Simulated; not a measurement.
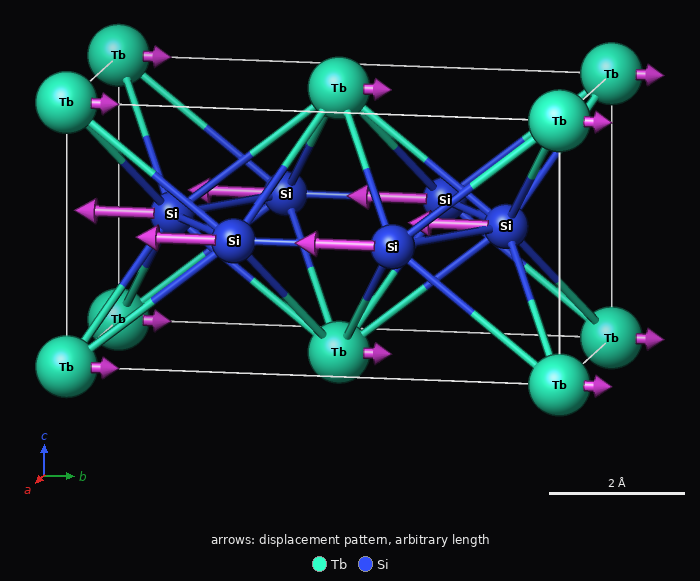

Lattice vibrations of a crystal of TbSi$_{2}$ (a generated structure), at the zone centre. The optical levels lie at 127, 132, 190, 230, 391, 425 cm⁻¹. One mode is drawn. The pink arrows are the displacements of the atoms (eigenvector over the root of the mass), of arbitrary overall length and sign. Style: ball-and-stick. Shown: the conventional cell (2 times the calculation's cell), slightly off an axis. Lengths and directions refer to the drawn axes.

Theory: DFT PBE, scalar-relativistic, plane waves, PAW; 4f electrons in the core of a trivalent norm-conserving potential. Settings: plane-wave cutoff 690 eV; k-point mesh 14 × 14 × 12; occupations fermi dirac; smearing width 0.15 eV; no spin polarisation.

The frequencies depend somewhat on the k-mesh and the smearing.

Question: To which level does it belong?

Answer: The level at 127 cm⁻¹. This is the B₂u mode, the lowest optical level, infrared-active by symmetry. The Si sublattice moves against the Tb sublattice, along b; the kinetic energy is shared as Si 74 %, Tb 26 %. In this calculation the crystal has no gap, so free carriers would screen its infrared response.

Time and hardware: the PBE phonon run behind this took 8.6 min of wall time on one thread of Arm Neoverse V2, with a peak memory of 2.1 GiB. The command was `dft run input.yaml --threads 1 --pin off --max-ram 2560MiB --backend cpu --events-out ev --progress --plain --runs-dir out`. The host was shared with other jobs. The program was a development build.
